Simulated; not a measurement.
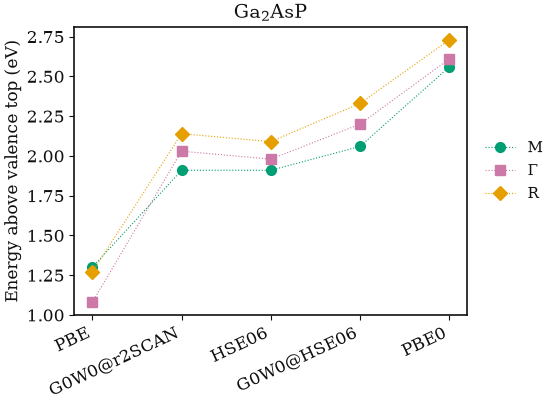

Lowest conduction level at each named k point, counted from the valence-band top at Γ, by several methods on one cell of Ga$_{2}$AsP (ordered alloy on zincblende lattice), space group P-4m2 (No. 115), 4 atoms in the cell, relaxed with r2SCAN; a = 3.931 Å, c = 5.553 Å (tetragonal axes). All runs are without spin-orbit coupling and carry no moments.

> How do the methods rank at M?

From low to high: PBE 1.30, G0W0@r2SCAN 1.91, HSE06 1.91, G0W0@HSE06 2.06, PBE0 2.56 eV. Too close to rank are G0W0@r2SCAN against HSE06 (different cutoffs).

```
     method  program  M (eV)  Γ (eV)  R (eV)
        PBE  unnamed    1.30    1.08    1.27
G0W0@r2SCAN  unnamed    1.91    2.03    2.14
      HSE06  unnamed    1.91    1.98    2.09
 G0W0@HSE06  unnamed    2.06    2.20    2.33
       PBE0  unnamed    2.56    2.61    2.73
```

Settings. PBE: built-in PAW set, 6×6×6 k mesh, 420 eV cutoff, Fermi-Dirac smearing of 0.02 eV. G0W0@r2SCAN: r2SCAN, built-in PAW set, 4×4×4 k mesh, 500 eV cutoff, fixed occupations, G0W0 with empty bands 470, screening cutoff 180 eV and frequency treatment contour deformation. HSE06: built-in PAW set, 4×4×4 k mesh, 420 eV cutoff, fixed occupations. G0W0@HSE06: HSE06, built-in PAW set, 4×4×4 k mesh, 420 eV cutoff, fixed occupations, G0W0 with empty bands 470, screening cutoff 180 eV and frequency treatment contour deformation. PBE0: built-in PAW set, 4×4×4 k mesh, 420 eV cutoff, fixed occupations.

These are five of the 8 methods that were run on this cell. Spin-orbit coupling is left out, which matters for As. The cell was built by a generator and needn't be a form met in nature. G0W0@r2SCAN, HSE06, G0W0@HSE06 and PBE0: the PAW data sets were made with another functional. G0W0@r2SCAN and G0W0@HSE06: the filled d shell of Ga makes GW gaps converge slowly, so they lie under their value at the basis limit. G0W0@r2SCAN and G0W0@HSE06: the k mesh is thin for GW. HSE06 and PBE0: the k mesh is thin for exact exchange. LDA, GGA and most meta-GGA functionals understate gaps. The GW values are at finite bands, cutoffs and mesh, short of the basis limit.

Timing: 5 timed runs behind this (inputs of 4 atoms) needed 21 s to 2.9 min of wall time each (median 61 s), on 2 threads of AMD EPYC 7R13 (Zen 3) or Arm Neoverse N1, plus one NVIDIA H100 GPU for 2 of the runs. For example: PBE band structure, 21 s on 2 threads; HSE06 single point, 2.6 min on 2 threads; PBE0 single point, 2.9 min on 2 threads. Launch command of the longest: `dft run input.yaml --threads 2 --pin off --max-ram 2211MiB --backend cpu --events-out ev --progress --plain --runs-dir out`. Each time covers all that its run computed. The hosts were shared, and the program was a development build.
